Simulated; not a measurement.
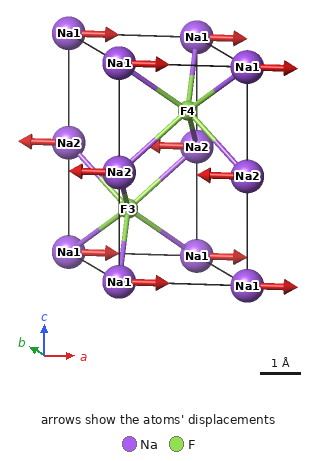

The lowest optical mode of solid NaF (a generated structure), space group P6₃/mmc (No. 194), at the zone centre. The red arrows are the displacements of the atoms (eigenvector over the root of the mass), of arbitrary overall length and sign. Style: ball-and-stick. Shown: the cell of the calculation, slightly off an axis.

The calculation used an electronic-structure code, DFT PBE, scalar-relativistic, plane waves, PAW. Set-up: plane-wave cutoff 420 eV; k-point mesh 12 × 12 × 4; occupations fixed; no spin polarisation.

Frequencies are those without the non-analytic (LO–TO) term.

> Is the structure stable against all modes at this point?

Yes: this softest mode has a real frequency, and so have all others here. That speaks for this wave vector alone: the rest of the zone isn't judged here. This is the E₂u mode (doubly degenerate; one member of the set is drawn) at 125 cm⁻¹, the lowest optical level, silent by symmetry (neither infrared- nor Raman-active). The F atoms stay at rest; atoms of one kind move against one another, with no net shift of their sublattice.

Timing: the PBE phonon run behind this took 5.6 min on one thread of Arm Neoverse V1, with a peak memory of 0.95 GiB. The command was `dft run input.yaml --threads 1 --pin off --max-ram 2048MiB --backend cpu --events-out ev --progress --plain --runs-dir out`. The host was shared, so the time is rough. The program was a development build.
